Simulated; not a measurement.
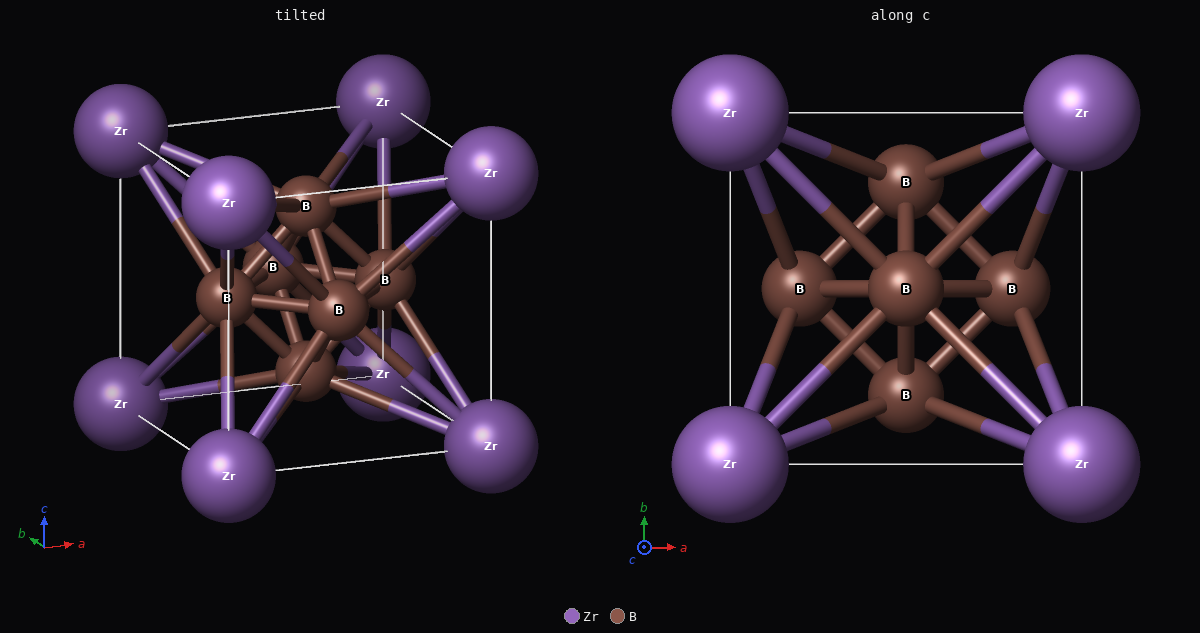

The image is a ball-and-stick drawing of a crystal, viewed slightly off an axis and along the c axis. Thin lines show the conventional unit cell, with boundary atoms drawn in all their periodic places. Cell: a = 4.05 Å, b = 4.05 Å, c = 4.05 Å, α = 90.00°, β = 90.00°, γ = 90.00°.

Starting structure: a structure type filled with these elements by a generator (whether the compound takes this form wasn't checked). Earlier steps of the study may have refined or changed the cell and positions. It was run through an electronic-structure code as a DFT input.

What structure is drawn here?

Answer. It has the composition ZrB6. The structure has Pm-3m (No. 221) symmetry and a primitive cubic lattice. In terms of structure types, this is CaB₆ type. The cell has 7 atoms, namely 1 Zr, 6 B. Zr bonds to 24 B at about 3.0 Å. Around each B lie five B and four Zr (about 1.6 to 1.7 Å to B, 3.0 Å to Zr). The bonds build a three-dimensional framework.

Electronic-structure method: DFT PBE, scalar-relativistic, plane waves, PAW. Parameters: plane-wave cutoff 420 eV, k-points on a 10×10×10 grid, Gaussian smearing of 0.1 eV, no spin polarisation.

Is the electronic structure metallic or gapped?

Answer. No gap: in this calculation bands cross the Fermi level.

Predict the Bader charges.

Answer. Zr +1.75 e; B -0.29 e.

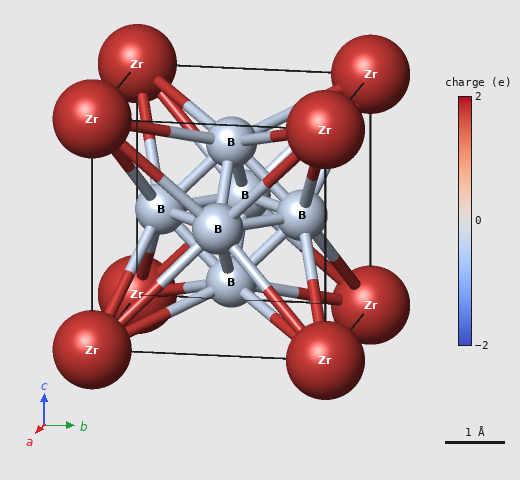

The atoms coloured by those charges. The run's cell of 7 atoms is drawn.

Do the forces and the stress vanish for this geometry?

Answer. Yes. All forces vanish to within 0.01 eV/Å. The pressure is 0.0 GPa, close to zero.

Run time: the PBE single point behind this (7 atoms in its input) needed 67 s (wall time) on one thread of Arm Neoverse V1, with a peak memory of 0.4 GiB. Launch command: `dft run input.yaml --threads 1 --pin off --max-ram 2048MiB --backend cpu --events-out ev --progress --plain --runs-dir out`. The host was shared with other jobs. The program was a development build.
